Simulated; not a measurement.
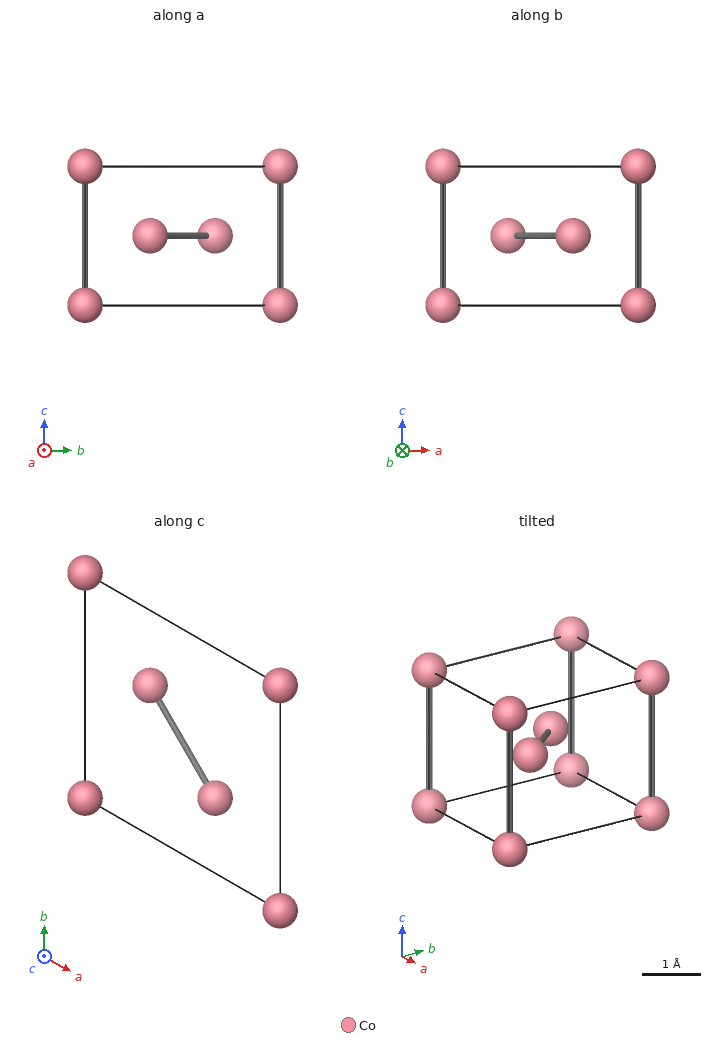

Structure drawing (ball-and-stick), viewed along the a axis, along the b axis, along the c axis and slightly off an axis. Lines trace the edges of the conventional unit cell.

Lattice parameters: a = 3.902 Å, b = 3.902 Å, c = 2.404 Å, α = 90.00°, β = 90.00°, γ = 120.00°.

Transcribe the picture into a table of Wyckoff sites.

Answer. Space group P6/mmm (No. 191).
```tsv
atom	site	x	y	z
Co	1a	0.0000	0.0000	0.0000
Co	2d	0.3333	0.6667	0.5000
```

Origin of the cell: a structure type filled with this element by a generator (whether the element takes this form wasn't checked). Earlier steps of the study may have refined or changed the cell and positions. A calculation with the program used it as input.

Run time: the run behind this (3 atoms in its input) took 20 s (wall time) on 2 threads of Arm Neoverse V1, with a peak memory of 0.55 GiB. The host was shared, so the time is rough. The program was a development build.
